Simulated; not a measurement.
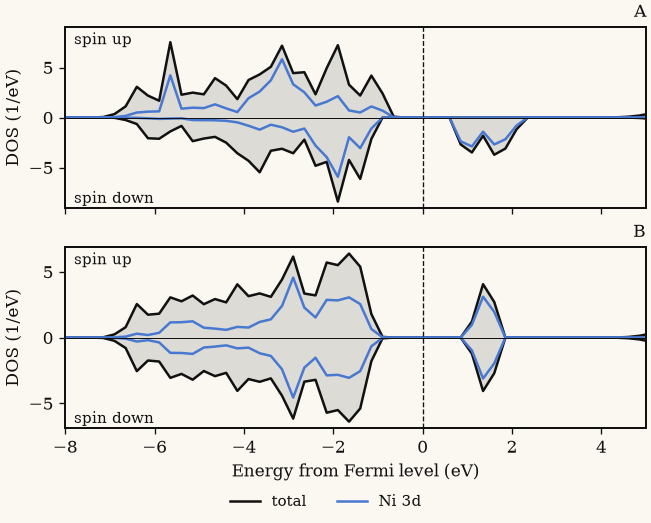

Spin-resolved densities of states of NiCl₂, space group P4_2/mnm (No. 136), 6 atoms in the cell, in two magnetic states on the same cell (spin down negative; each from its own Fermi level). DFT with r2SCAN, PAW plane waves, spin-polarised, 4×4×7 k mesh, Fermi-Dirac smearing of 0.1 eV.

> Which panel is which state: ferromagnetic and antiferromagnetic?

A is ferromagnetic (net moment 4.0 μB, local moments 4.1 μB in all, gap 1.31 eV); B is antiferromagnetic (net moment 0.0 μB, local moments 3.7 μB in all, gap 1.83 eV). Unequal spin channels mark a net moment; equal ones mean that moments cancel or are absent.

> Which of these states is lowest in energy?

The antiferromagnetic one; the ferromagnetic state lies 26 meV an atom higher. Other orders weren't compared here.

The structure was built from a prototype or by substitution, so it need not be a known phase.

Run times: of two timed runs behind this (inputs of 6 atoms), the shorter took 91 s of wall time and the longer 2.2 min, on one thread (processor not recorded). The program was a development build.
